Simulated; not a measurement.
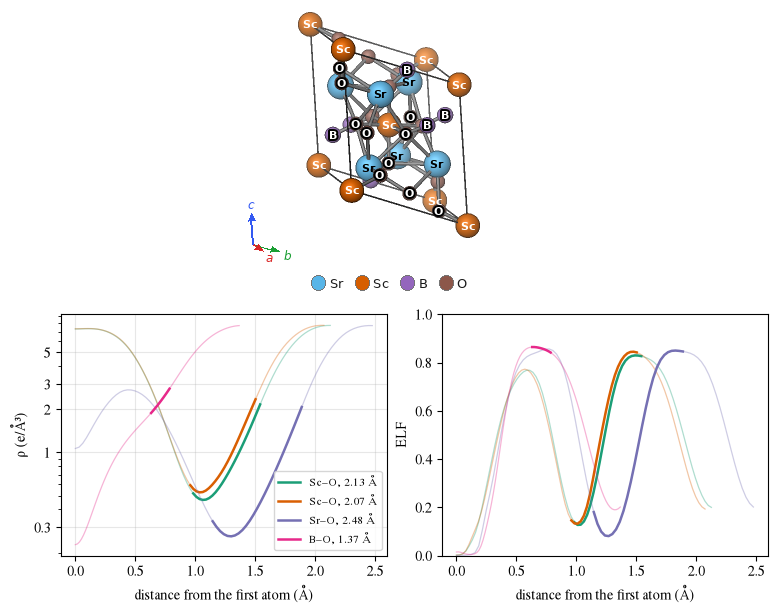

Figure 1: Sr₃ScB₃O₉. Valence electron density and electron localisation function along straight lines between neighbouring atoms. Thin, pale parts lie inside the atomic spheres. The structure is drawn too.

Space group R-3; computed pressure about 5 GPa in this cell.

Theory: DFT, PBE, plane-wave PAW, default files, scalar-relativistic.

Core electrons are frozen (PAW), and the valence fields are smoothed inside the atomic spheres.

**What can be read from the curves?**

Sc–O (2.13 Å): ρ is about 0.47 e/Å³ halfway; the ELF peaks at about 0.85 in the valence shell of O, 0.6 Å from its nucleus, and is about 0.15 at the midpoint; no localised pair shows between them.
Sc–O (2.07 Å): ρ at the midpoint is about 0.53 e/Å³; the ELF peaks at about 0.85 in the valence shell of O, 0.6 Å from its nucleus, and drops to about 0.15 between the two atoms: no shared electron pair shows on this line.
Sr–O (2.48 Å): the density is about 0.27 e/Å³ at the midpoint; the ELF peaks at about 0.85 in the valence shell of O, 0.6 Å from its nucleus, and drops to about 0.10 between the two atoms: an ionic contact with no shared pair.
B–O (1.37 Å): ρ is about 2.1 e/Å³ halfway; the ELF peaks at about 0.85 between the atoms.

Timing: the run behind this (32 atoms in its input) took 41 s of wall time on 4 threads of Arm Neoverse V1. Launch command: `dft run input.yaml --threads 4 --pin off --max-ram 8192MiB --backend cpu --events-out ev --progress --plain --runs-dir out`. The host was shared, and the program was a development build.
